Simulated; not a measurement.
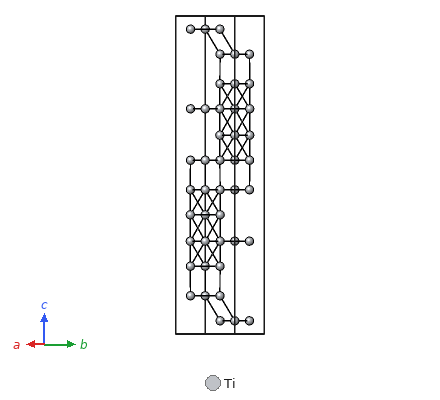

The structure, seen along [210]; the drawing may span several cells.

Given this structure, the geometry relaxed with DFT PBEsol, scalar-relativistic, plane waves, PAW; the starting structure was generated, so it need not be a known form of this composition, written in its standard cell:

```yaml
crystal:
  lattice:
    - [5.31648, 0.00000, 0.00000]
    - [-2.65824, 4.60420, 0.00000]
    - [0.00000, 0.00000, 28.60161]
  atoms:
    - { symbol: Ti, position: [0.16739, 0.83261, 0.87979] }
    - { symbol: Ti, position: [0.16739, 0.33477, 0.87979] }
    - { symbol: Ti, position: [0.66523, 0.83261, 0.87979] }
    - { symbol: Ti, position: [0.16595, 0.83405, 0.78687] }
    - { symbol: Ti, position: [0.66811, 0.83405, 0.78687] }
    - { symbol: Ti, position: [0.16595, 0.33189, 0.78687] }
    - { symbol: Ti, position: [0.50167, 0.49833, 0.70815] }
    - { symbol: Ti, position: [0.50167, 0.00335, 0.70815] }
    - { symbol: Ti, position: [0.99665, 0.49833, 0.70815] }
    - { symbol: Ti, position: [0.83166, 0.16834, 0.95852] }
    - { symbol: Ti, position: [0.33668, 0.16834, 0.95852] }
    - { symbol: Ti, position: [0.83166, 0.66332, 0.95852] }
    - { symbol: Ti, position: [0.83405, 0.16595, 0.21313] }
    - { symbol: Ti, position: [0.83405, 0.66811, 0.21313] }
    - { symbol: Ti, position: [0.33189, 0.16595, 0.21313] }
    - { symbol: Ti, position: [0.83261, 0.16739, 0.12021] }
    - { symbol: Ti, position: [0.33477, 0.16739, 0.12021] }
    - { symbol: Ti, position: [0.83261, 0.66523, 0.12021] }
    - { symbol: Ti, position: [0.16834, 0.83166, 0.04148] }
    - { symbol: Ti, position: [0.16834, 0.33668, 0.04148] }
    - { symbol: Ti, position: [0.66332, 0.83166, 0.04148] }
    - { symbol: Ti, position: [0.49833, 0.50167, 0.29185] }
    - { symbol: Ti, position: [0.00335, 0.50167, 0.29185] }
    - { symbol: Ti, position: [0.49833, 0.99665, 0.29185] }
    - { symbol: Ti, position: [0.50072, 0.49928, 0.54646] }
    - { symbol: Ti, position: [0.50072, 0.00144, 0.54646] }
    - { symbol: Ti, position: [0.99856, 0.49928, 0.54646] }
    - { symbol: Ti, position: [0.49928, 0.50072, 0.45354] }
    - { symbol: Ti, position: [0.00144, 0.50072, 0.45354] }
    - { symbol: Ti, position: [0.49928, 0.99856, 0.45354] }
    - { symbol: Ti, position: [0.83501, 0.16499, 0.37481] }
    - { symbol: Ti, position: [0.83501, 0.67001, 0.37481] }
    - { symbol: Ti, position: [0.32999, 0.16499, 0.37481] }
    - { symbol: Ti, position: [0.16499, 0.83501, 0.62519] }
    - { symbol: Ti, position: [0.67001, 0.83501, 0.62519] }
    - { symbol: Ti, position: [0.16499, 0.32999, 0.62519] }
```

**What does the kinematic electron diffraction pattern along [210] look like at 100 kV (B = 0.8 Å²)?**

The spots form a rectangular net whose two shortest vectors correspond to d = 9.53 Å and 2.66 Å, 90.0° apart. They are 0 0 3 (weak) and 1 -2 0. The pattern has symmetry 2mm. The lattice centring (R) removes all reflections that break −h + k + l = 3n; reflections such as 1 -2 -3, 1 -2 3, 1 -2 -6 are allowed by the space group alone, but for these atoms absent or too weak to see.

Strongest reflections with d > 1.08 Å, one of each family (|F|² from tabulated Gaussian fits of the electron scattering factors, times a small damping for the curvature of the Ewald sphere):

```
    hkl  d (Å)  I (strongest = 100)
 0 0 12  2.383                  100
 2 -4 0  1.329                   25
2 -4 12  1.161                   16
 1 -2 0  2.658                   15
 0 0 24  1.192                   14
1 -2 12  1.775                    6
```

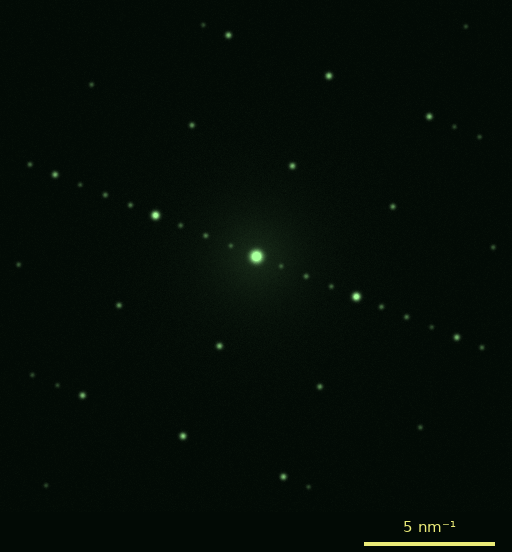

Calculated pattern, seen from the source side with [210] pointing towards the source.

Timing: the PBEsol cell relaxation behind this (12 atoms in its input) took 4.2 min of wall time on one thread (processor not recorded). The program was a development build.
